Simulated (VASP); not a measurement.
**Run report: HfO₂, single-point calculation (part 2 of 2)**

Continued. System: HfO₂ (3 atoms in the cell). Method: DFT, LDA, plane waves, PAW (VASP 6.6.1); cutoff 520 eV, 8×8×8 k-mesh, Fermi–Dirac smearing of 0.02 eV. The structure was built on a prototype by a generator. It belongs to a series of runs on one base structure; here: strained and displaced.

Geometry of the input (Å; fractional positions):
```
0.0750  2.4776  2.5108
2.5548  0.0835  2.5023
2.6013  2.5155  0.0371
Hf 0.9976  0.0052  0.0132
O  0.2465  0.2434  0.2469
O  0.7545  0.7225  0.7778
```

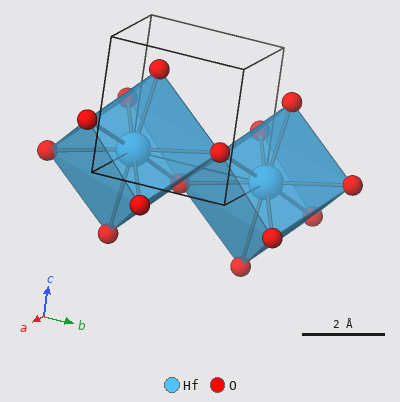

The structure as given in the input (polyhedral view of the reduced cell, seen slightly off an axis; polyhedra are completed across the faces of the cell).

## Parts of OUTCAR, continued
```
   0.37500000 -0.12500000  0.25000000       0.004
   0.50000000 -0.12500000  0.25000000       0.004
  -0.37500000 -0.12500000  0.25000000       0.004
  -0.25000000 -0.12500000  0.25000000       0.004
  -0.12500000 -0.12500000  0.25000000       0.004
   0.00000000  0.00000000  0.37500000       0.004
   0.12500000 -0.00000000  0.37500000       0.004
   0.25000000 -0.00000000  0.37500000       0.004
   0.37500000  0.00000000  0.37500000       0.004
   0.50000000  0.00000000  0.37500000       0.004
  -0.37500000 -0.00000000  0.37500000       0.004
  -0.25000000 -0.00000000  0.37500000       0.004
  -0.12500000 -0.00000000  0.37500000       0.004
   0.00000000  0.12500000  0.37500000       0.004
   0.12500000  0.12500000  0.37500000       0.004
   0.25000000  0.12500000  0.37500000       0.004
   0.37500000  0.12500000  0.37500000       0.004
   0.50000000  0.12500000  0.37500000       0.004
  -0.37500000  0.12500000  0.37500000       0.004
  -0.25000000  0.12500000  0.37500000       0.004
  -0.12500000  0.12500000  0.37500000       0.004
   0.00000000  0.25000000  0.37500000       0.004
   0.12500000  0.25000000  0.37500000       0.004
   0.25000000  0.25000000  0.37500000       0.004
   0.37500000  0.25000000  0.37500000       0.004
   0.50000000  0.25000000  0.37500000       0.004
  -0.37500000  0.25000000  0.37500000       0.004
  -0.25000000  0.25000000  0.37500000       0.004
  -0.12500000  0.25000000  0.37500000       0.004
   0.00000000  0.37500000  0.37500000       0.004
   0.12500000  0.37500000  0.37500000       0.004
   0.25000000  0.37500000  0.37500000       0.004
   0.37500000  0.37500000  0.37500000       0.004
   0.50000000  0.37500000  0.37500000       0.004
  -0.37500000  0.37500000  0.37500000       0.004
  -0.25000000  0.37500000  0.37500000       0.004
  -0.12500000  0.37500000  0.37500000       0.004
   0.00000000  0.50000000  0.37500000       0.004
   0.12500000  0.50000000  0.37500000       0.004
   0.25000000  0.50000000  0.37500000       0.004
   0.37500000  0.50000000  0.37500000       0.004
   0.50000000  0.50000000  0.37500000       0.004
  -0.37500000  0.50000000  0.37500000       0.004
  -0.25000000  0.50000000  0.37500000       0.004
  -0.12500000  0.50000000  0.37500000       0.004
   0.00000000 -0.37500000  0.37500000       0.004
   0.12500000 -0.37500000  0.37500000       0.004
   0.25000000 -0.37500000  0.37500000       0.004
   0.37500000 -0.37500000  0.37500000       0.004
   0.50000000 -0.37500000  0.37500000       0.004
  -0.37500000 -0.37500000  0.37500000       0.004
  -0.25000000 -0.37500000  0.37500000       0.004
  -0.12500000 -0.37500000  0.37500000       0.004
   0.00000000 -0.25000000  0.37500000       0.004
   0.12500000 -0.25000000  0.37500000       0.004
   0.25000000 -0.25000000  0.37500000       0.004
   0.37500000 -0.25000000  0.37500000       0.004
   0.50000000 -0.25000000  0.37500000       0.004
  -0.37500000 -0.25000000  0.37500000       0.004
  -0.25000000 -0.25000000  0.37500000       0.004
  -0.12500000 -0.25000000  0.37500000       0.004
  -0.00000000 -0.12500000  0.37500000       0.004
   0.12500000 -0.12500000  0.37500000       0.004
   0.25000000 -0.12500000  0.37500000       0.004
   0.37500000 -0.12500000  0.37500000       0.004
   0.50000000 -0.12500000  0.37500000       0.004
  -0.37500000 -0.12500000  0.37500000       0.004
  -0.25000000 -0.12500000  0.37500000       0.004
  -0.12500000 -0.12500000  0.37500000       0.004
   0.00000000 -0.00000000  0.50000000       0.002
   0.12500000 -0.00000000  0.50000000       0.004
   0.25000000  0.00000000  0.50000000       0.004
   0.37500000  0.00000000  0.50000000       0.004
   0.50000000  0.00000000  0.50000000       0.002
  -0.00000000  0.12500000  0.50000000       0.004
   0.12500000  0.12500000  0.50000000       0.004
   0.25000000  0.12500000  0.50000000       0.004
   0.37500000  0.12500000  0.50000000       0.004
   0.50000000  0.12500000  0.50000000       0.004
  -0.37500000  0.12500000  0.50000000       0.004
  -0.25000000  0.12500000  0.50000000       0.004
  -0.12500000  0.12500000  0.50000000       0.004
   0.00000000  0.25000000  0.50000000       0.004
   0.12500000  0.25000000  0.50000000       0.004
   0.25000000  0.25000000  0.50000000       0.004
   0.37500000  0.25000000  0.50000000       0.004
   0.50000000  0.25000000  0.50000000       0.004
  -0.37500000  0.25000000  0.50000000       0.004
  -0.25000000  0.25000000  0.50000000       0.004
  -0.12500000  0.25000000  0.50000000       0.004
   0.00000000  0.37500000  0.50000000       0.004
   0.12500000  0.37500000  0.50000000       0.004
   0.25000000  0.37500000  0.50000000       0.004
   0.37500000  0.37500000  0.50000000       0.004
   0.50000000  0.37500000  0.50000000       0.004
  -0.37500000  0.37500000  0.50000000       0.004
  -0.25000000  0.37500000  0.50000000       0.004
  -0.12500000  0.37500000  0.50000000       0.004
  -0.00000000  0.50000000  0.50000000       0.002
   0.12500000  0.50000000  0.50000000       0.004
   0.25000000  0.50000000  0.50000000       0.004
   0.37500000  0.50000000  0.50000000       0.004
   0.50000000  0.50000000  0.50000000       0.002

 E-fermi :   5.0843

 k-point     1 :       0.0000    0.0000    0.0000
  band No.  band energies     occupation
      1     -24.7826      2.00000
      2     -24.7741      2.00000
      3     -24.7537      2.00000
      4     -14.3149      2.00000
      5     -10.8838      2.00000
      6      -1.3539      2.00000
      7      -1.2197      2.00000
      8      -1.0803      2.00000
      9       3.4949      2.00000
     10       3.8660      2.00000
     11       4.1098      2.00000
     12       8.2083      0.00000
     13       8.4957      0.00000
     14      10.5486      0.00000
     15      14.9951      0.00000
     16      15.4291      0.00000
     17      15.9707      0.00000
     18      17.5594      0.00000

 k-point     2 :       0.1250    0.0000    0.0000
  band No.  band energies     occupation
      1     -24.8537      2.00000
      2     -24.7925      2.00000
      3     -24.7796      2.00000
      4     -14.0604      2.00000
      5     -11.0941      2.00000
      6      -1.2072      2.00000
      7      -1.0096      2.00000
      8      -0.6301      2.00000
      9       3.0962      2.00000
     10       3.5443      2.00000
     11       3.7295      2.00000
     12       8.5317      0.00000
     13       8.8512      0.00000
     14      11.1260      0.00000
     15      14.6563      0.00000
     16      14.8904      0.00000
     17      15.6082      0.00000
     18      17.4208      0.00000

 k-point     3 :       0.2500    0.0000    0.0000
  band No.  band energies     occupation
      1     -25.0704      2.00000
      2     -24.8200      2.00000
      3     -24.8020      2.00000
      4     -13.4809      2.00000
      5     -11.4818      2.00000
      6      -0.7850      2.00000
      7      -0.6272      2.00000
      8       0.4309      2.00000
      9       2.3154      2.00000
     10       2.9360      2.00000
     11       3.1049      2.00000
     12       9.0152      0.00000
     13       9.3731      0.00000
     14      11.6481      0.00000
     15      14.1535      0.00000
     16      14.4340      0.00000
     17      15.0630      0.00000
     18      17.3931      0.00000

 k-point     4 :       0.3750    0.0000    0.0000
  band No.  band energies     occupation
      1     -25.2729      2.00000
      2     -24.8475      2.00000
      3     -24.8232      2.00000
      4     -13.0678      2.00000
      5     -11.5931      2.00000
      6      -0.4052      2.00000
      7      -0.2466      2.00000
      8       1.3121      2.00000
      9       1.6314      2.00000
     10       2.5243      2.00000
     11       2.8379      2.00000
     12       9.1210      0.00000
     13       9.4207      0.00000
     14      11.6061      0.00000
     15      14.0088      0.00000
     16      14.3679      0.00000
     17      14.6623      0.00000
     18      17.3077      0.00000

 k-point     5 :       0.5000    0.0000    0.0000
  band No.  band energies     occupation
      1     -25.3530      2.00000
      2     -24.8588      2.00000
      3     -24.8319      2.00000
      4     -13.0029      2.00000
      5     -11.5006      2.00000
      6      -0.2927      2.00000
      7      -0.0840      2.00000
      8       1.3281      2.00000
      9       1.6129      2.00000
     10       2.4348      2.00000
     11       2.8319      2.00000
     12       9.0478      0.00000
     13       9.2993      0.00000
     14      12.0823      0.00000
     15      13.5001      0.00000
     16      13.9912      0.00000
     17      14.6131      0.00000
     18      17.3825      0.00000

 [... the levels of 254 k-points are left out ...]

 k-point   260 :       0.5000    0.5000    0.5000
  band No.  band energies     occupation
      1     -25.3095      2.00000
      2     -24.8308      2.00000
      3     -24.8096      2.00000
      4     -12.8734      2.00000
      5     -11.7003      2.00000
      6      -0.2496      2.00000
      7       0.0553      2.00000
      8       1.3926      2.00000
      9       1.6508      2.00000
     10       2.4593      2.00000
     11       2.6349      2.00000
     12       8.9319      0.00000
     13       9.1740      0.00000
     14      11.2824      0.00000
     15      13.4777      0.00000
     16      13.9356      0.00000
     17      14.6461      0.00000
     18      17.2068      0.00000

  Total       -1.4933117      1.9163480      0.4949818     -1.4357982     -0.3576035      0.8349126
  in kB      -77.1513588     99.0073586     25.5730395    -74.1799436    -18.4754443     43.1354293
  external PRESSURE =      15.8096798 kB  Pullay stress =       0.0000000 kB

 POSITION                                       TOTAL-FORCE (eV/Angst)
 -----------------------------------------------------------------------------------
      0.12244      2.50529      2.51828        -0.534831      0.249364     -0.485617
      1.28259      1.25213      1.23713         0.283229      1.012606     -0.522009
      3.92572      3.88623      3.73117         0.251602     -1.261969      1.007626
 -----------------------------------------------------------------------------------
    total drift:                                0.000113      0.000159      0.000235

  FREE ENERGIE OF THE ION-ELECTRON SYSTEM (eV)
  ---------------------------------------------------
  free  energy   TOTEN  =       -32.9199237945 eV

  energy  without entropy=      -32.9199237945  energy(sigma->0) =      -32.91992379
```

## Results in brief

| quantity | value |
| --- | --- |
| outcome | converged |
| space group (tolerance 0.01 Å) | P1 (1) |
| electrons treated | 22 |
| free energy | −32.9199 eV |
| Fermi energy | 5.084 eV |
| band gap | 3.48 eV |
| pressure | 1.58 GPa |
| largest force (length of the vector) | 1.634 eV/Å |
| hardware | 1 CPU thread, shared host |

Spin–orbit coupling is left out, which matters for Hf.

Hardware: one MPI rank of Intel Xeon 6975P-C.
